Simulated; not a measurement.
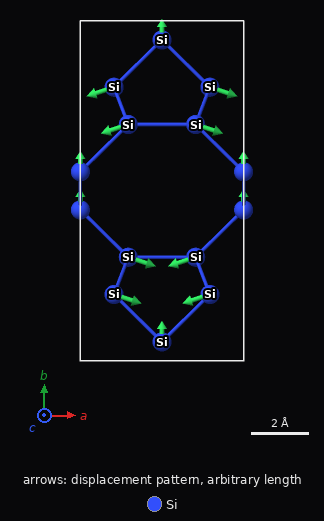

One vibrational mode of solid Si (a generated structure) at the zone centre. The green arrows are the displacements of the atoms (eigenvector over the root of the mass), of arbitrary overall length and sign. The picture is a ball-and-stick view of the conventional cell (2 times the calculation's cell), seen along the c axis. Lengths and directions refer to the drawn axes.

Level of theory: DFT PBE, scalar-relativistic, plane waves, PAW.

The input:
```yaml
crystal:
  lattice:
    - [2.872002025, -5.9827934343, 0.0]
    - [2.872002025, 5.9827934343, 0.0]
    - [0.0, 0.0, 3.8472426942]
  atoms:
    - { symbol: Si, position: [0.0111120729, 0.4015035094, 0.75] }
    - { symbol: Si, position: [0.4015035094, 0.0111120729, 0.25] }
    - { symbol: Si, position: [0.5984964906, 0.9888879271, 0.75] }
    - { symbol: Si, position: [0.9888879271, 0.5984964906, 0.25] }
    - { symbol: Si, position: [0.4439927908, 0.5560072092, 0.75] }
    - { symbol: Si, position: [0.5560072092, 0.4439927908, 0.25] }
basis:
  ecutwfc: 420
kpoints:
  mp_grid: { grid: [8, 8, 10] }
hamiltonian:
  xc: pbe
scf:
  occupations: { method: fixed }
output:
  eigenvalues: true
phonons:
  method: dfpt
  dielectric: true
  rigid_motions: translations
  eigenvectors: true
  qmesh: [1, 1, 2]
  temperatures: { t_max: 1000, t_step: 100 }
  qpath:
    path:
      - [[0.0, 0.0, 0.0], [-0.5, 0.5, 0.0], [-0.30761048, 0.69238952, 0.0]]
      - [[0.30761048, 0.30761048, 0.0], [0.0, 0.0, 0.0], [0.0, 0.0, 0.5], [0.30761048, 0.30761048, 0.5]]
      - [[-0.30761048, 0.69238952, 0.5], [-0.5, 0.5, 0.5], [-0.5, 0.5, 0.0]]
      - [[0.0, 0.0, 0.0], [0.0, 0.5, 0.0], [0.0, 0.5, 0.5], [0.0, 0.0, 0.5], [-0.5, 0.5, 0.5]]
    npoints: 8
```

Run as
```bash
dft run input.yaml --threads 1 --pin off --max-ram 2560MiB --backend cpu --events-out ev --progress --plain --runs-dir out
```

Frequencies are those without the non-analytic (LO–TO) term.

Q: Describe the mode and give its frequency.

A: This is the B₂u mode at 484 cm⁻¹, optical level 12 of 14, counted from below (close levels taken together), infrared-active by symmetry. Of the bonds it mainly stretches Si–Si, some lengthening while others shorten. Its infrared intensity is 0.11 (D/Å)²/amu.

The PBE phonon run behind this took 17 min on one thread of Arm Neoverse V2, with a peak memory of 1.8 GiB. The host was shared, and the program was a development build.
